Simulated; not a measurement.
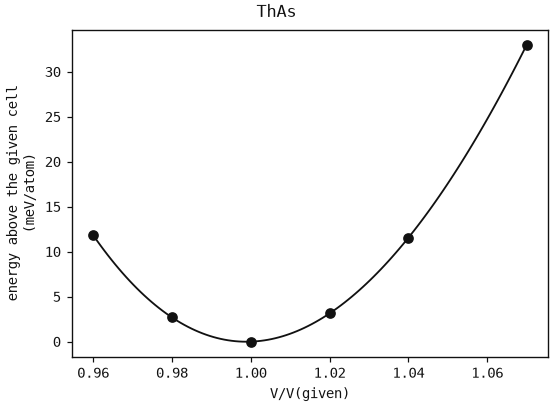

The figure shows the energy above the given cell against V/V(given) for ThAs, space group F-43m (No. 216) (cell built by us, not taken from a database).

Structure:
```
CELL_PARAMETERS angstrom
0.00000 3.31176 3.31176
3.31176 0.00000 3.31176
3.31176 3.31176 0.00000
ATOMIC_POSITIONS crystal
Th 0.00000 0.00000 0.00000
As 0.25000 0.25000 0.25000
```

Method: plane-wave density functional theory, PAW datasets, Gaussian smearing 0.05 eV: equation of state, the given cell scaled in volume with shape and atoms relaxed at each volume (as far as symmetry leaves them free); third-order Birch-Murnaghan fit. Level: r2SCAN, no spin polarisation.

```json
{"setting": "PAW set", "value": "soft_2"}
{"setting": "wave cutoff", "value": "500 eV"}
{"setting": "k mesh", "value": "10×10×10"}
```

V(given) is 36.32 Å³/atom.

This calculation gives: equilibrium volume 36.28 Å³/atom and bulk modulus 64.5 GPa.

Now the level changes from r2SCAN to PBE, each curve being scaled from that level's own relaxed cell. The second calculation uses wave cutoff 420.0 eV. What happens?

The equilibrium volume hardly changes (36.28 and 36.39 Å³/atom) and the bulk modulus falls from 64.5 to 60.9 GPa (−5.6 %).

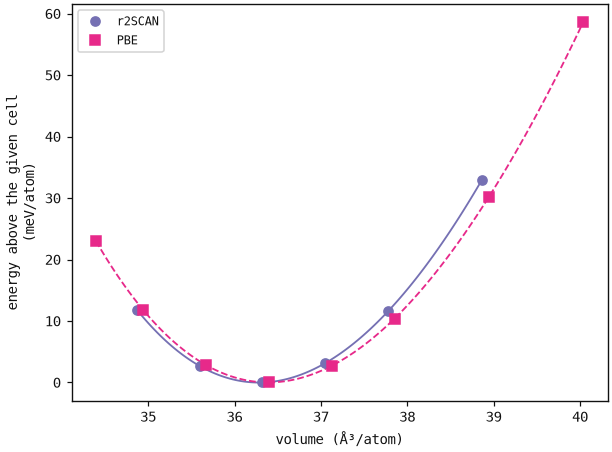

The two results together.

V0 and the bulk modulus come from third-order Birch–Murnaghan fits.

Wall-clock times with 2 atoms in the input, where recorded: PBE single point (8 runs), 4.6 to 35 s each; r2SCAN single point (6 runs), 20 to 83 s each. They ran on 2 threads (processor not recorded). The times give a sense of scale, and aren't a controlled comparison. The program was a development build.
